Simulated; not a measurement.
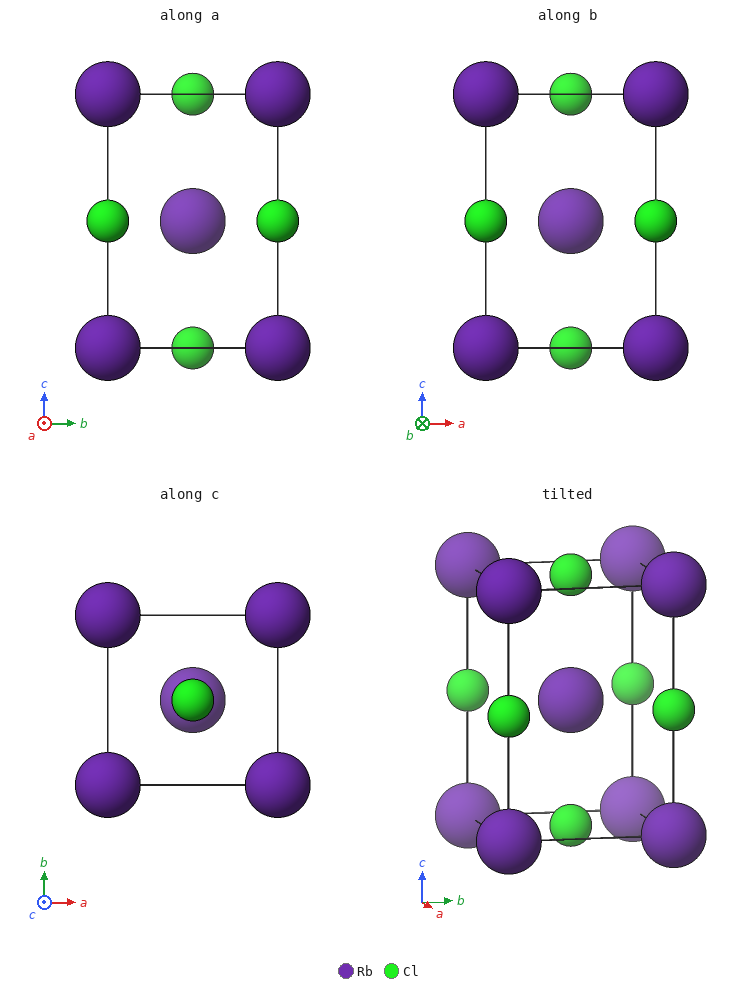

Drawn in the spheres-only manner and seen along the a axis, along the b axis, along the c axis and slightly off an axis. The wireframe shows the conventional unit cell.

Lattice parameters: a = 4.427 Å, b = 4.427 Å, c = 6.612 Å, α = 90.00°, β = 90.00°, γ = 90.00°.

Write down what is shown as a table of Wyckoff sites.

Space group I4/mmm (No. 139).
| atom | site | x | y | z |
| --- | --- | --- | --- | --- |
| Rb | 2a | 0.0000 | 0.0000 | 0.0000 |
| Cl | 2b | 0.5000 | 0.5000 | 0.0000 |

The cell started as a structure type filled with these elements by a generator (whether the compound takes this form wasn't checked). The cell was then strained or its atoms displaced on purpose. An electronic-structure calculation with the program was run on it.

Timing: the PBE single point behind this (2 atoms in its input) took 1.5 s (wall time) on 4 threads of Arm Neoverse N1, with a peak memory of 0.31 GiB. The host was shared, and the program was a development build.
